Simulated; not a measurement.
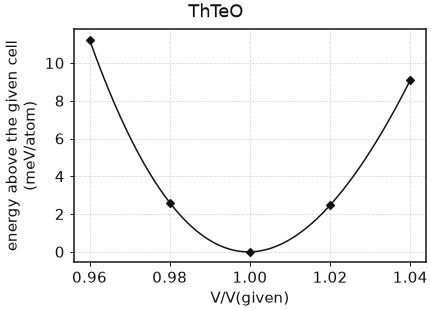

The figure shows the energy above the given cell against V/V(given) for ThTeO, space group P4/nmm (No. 129) (cell built by us, not taken from a database).

Starting cell:
```xyz
6
Lattice="4.1113 0.0000 0.0000 0.0000 4.1113 0.0000 0.0000 0.0000 7.5279" Properties=species:S:1:pos:R:3 pbc="T T T"
Th    2.0556    0.0000    1.2817
Th    0.0000    2.0556    6.2462
O     0.0000    0.0000    0.0000
O     2.0556    2.0556    0.0000
Te    2.0556    0.0000    4.7593
Te    0.0000    2.0556    2.7685
```

Computed with an electronic-structure code: plane-wave density functional theory, PAW datasets, Gaussian smearing 0.05 eV: equation of state, the given zero-pressure cell scaled in volume with shape and atoms relaxed. Level: PBE with D4, no spin polarisation. The state reached is without moments.

- exact exchange fraction: 0
- fraction rule: fixed
- exchange screening: 0 1/Å
- wave cutoff: 420 eV
- k mesh: 6×6×4

V(given) is 21.21 Å³/atom.

From this curve and the settings, what does the calculation give for the pressure at the same points?

The pressure falls from 4.50 GPa at V/V(given) 0.96 to −3.16 GPa at 1.04, and changes sign near 1.00.

```tsv
V/V(given)	pressure (GPa)
0.96	4.50
0.98	2.05
1.00	-0.02
1.02	-1.80
1.04	-3.16
```

Note: a gap on the mesh alone may be smaller or close between its points; no spin-orbit coupling, which matters for these elements.

Timing: 5 of the runs behind this (inputs of 6 atoms) needed 7.5 to 11 s of wall time each (median 9.7 s), on 8 threads of Arm Neoverse V1. Launch command: `dft run input.yaml --threads 8 --pin off --max-ram 12288MiB --backend cpu --events-out ev --progress --plain --runs-dir out`. The hosts were shared, so the times are rough. The program was a development build.
